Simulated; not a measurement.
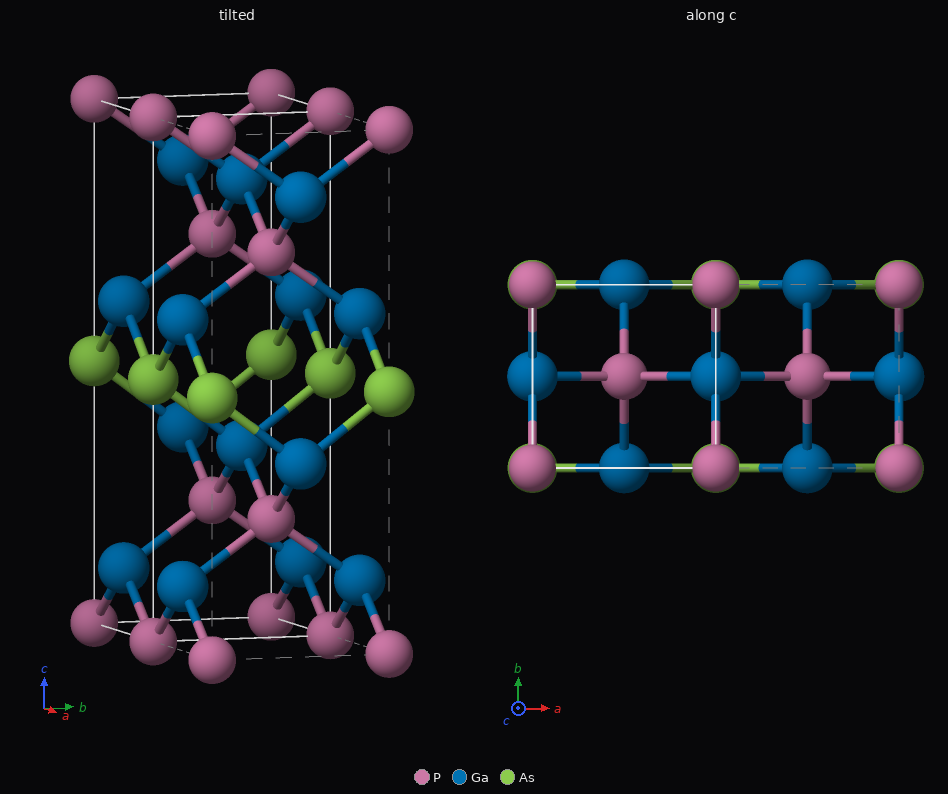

View slightly off an axis and along the c axis, drawn as a ball-and-stick model. One conventional unit cell is drawn solid; the view covers 2×1×1 cells.

Ga4AsP3, space group P-4m2 (No. 115), a = 3.89 Å, b = 3.89 Å, c = 11.00 Å, α = 90.00°, β = 90.00°, γ = 90.00°.

The numbers come from difference of finished runs, DFT, r2SCAN, plane waves, PAW, using 500 eV cutoff.

> Predict the gap.

A semiconductor at this level, with a gap of 1.71 eV.

The structure comes from a structure type filled with these elements by a generator (whether the compound takes this form wasn't checked). Earlier steps of the study, as a rule a relaxation of our own, may have changed the cell and positions, so they can lie some per cent off the listed ones. An electronic-structure calculation with the program was run on it.
